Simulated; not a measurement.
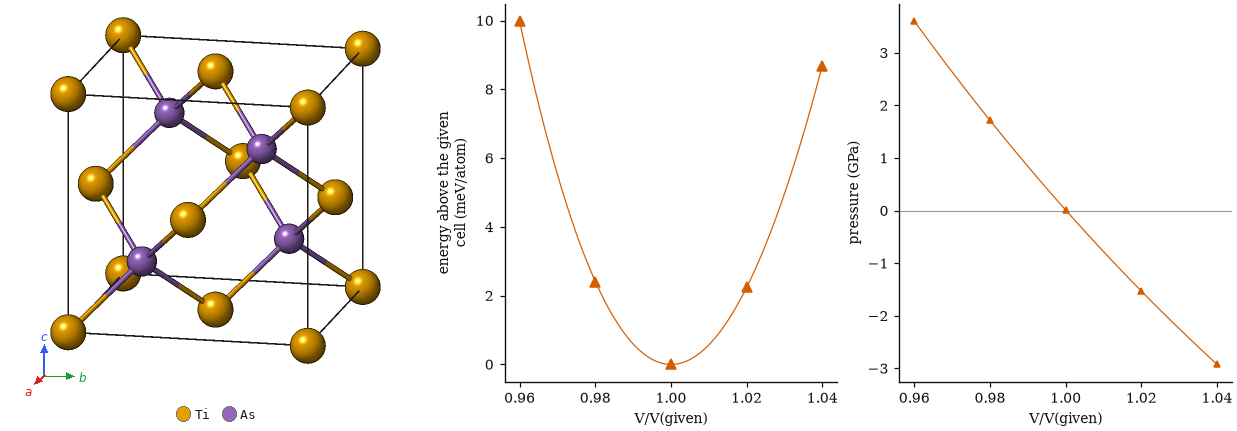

The plot gives the computed energy above the given cell and pressure against V/V(given) for TiAs, space group F-43m (No. 216) (cell built by us, not taken from a database). The conventional cell is drawn beside the plot.

The given structure:
```yaml
crystal:
  lattice:
    - [0.00000, 2.84363, 2.84363]
    - [2.84363, 0.00000, 2.84363]
    - [2.84363, 2.84363, 0.00000]
  atoms:
    - { symbol: Ti, position: [0.00000, 0.00000, 0.00000] }
    - { symbol: As, position: [0.25000, 0.25000, 0.25000] }
```

Calculation: plane-wave density functional theory, PAW datasets, Gaussian smearing 0.05 eV: equation of state, the given cell scaled in volume with shape and atoms relaxed at each volume (as far as symmetry leaves them free); third-order Birch-Murnaghan fit. Level: PBEsol, no spin polarisation.

- PAW set: soft_2
- wave cutoff: 420 eV
- k mesh: 10×10×10
- symmetry use: detected

V(given) is 22.99 Å³/atom.

> Give the fitted equation-of-state parameters.

A third-order Birch–Murnaghan fit gives V0 = 23.00 Å³/atom, B0 = 81 GPa and B′ = 4.1.

> Read off the course of the pressure.

It falls from 3.601 GPa at V/V(given) 0.96 to −2.924 GPa at 1.04, and changes sign near 1.00.

The computed values:

| V/V(given) | energy above the given cell (meV/atom) | pressure (GPa) |
| --- | --- | --- |
| 0.96 | 9.98 | 3.601 |
| 0.98 | 2.41 | 1.715 |
| 1.00 | 0.00 | 0.010 |
| 1.02 | 2.24 | −1.531 |
| 1.04 | 8.69 | −2.924 |

Cost: 5 of the runs behind this (PBEsol single point; inputs of 2 atoms) took 1.6 to 8.1 s of wall time each (median 1.6 s), on 4 threads (processor not recorded). The program was a development build.
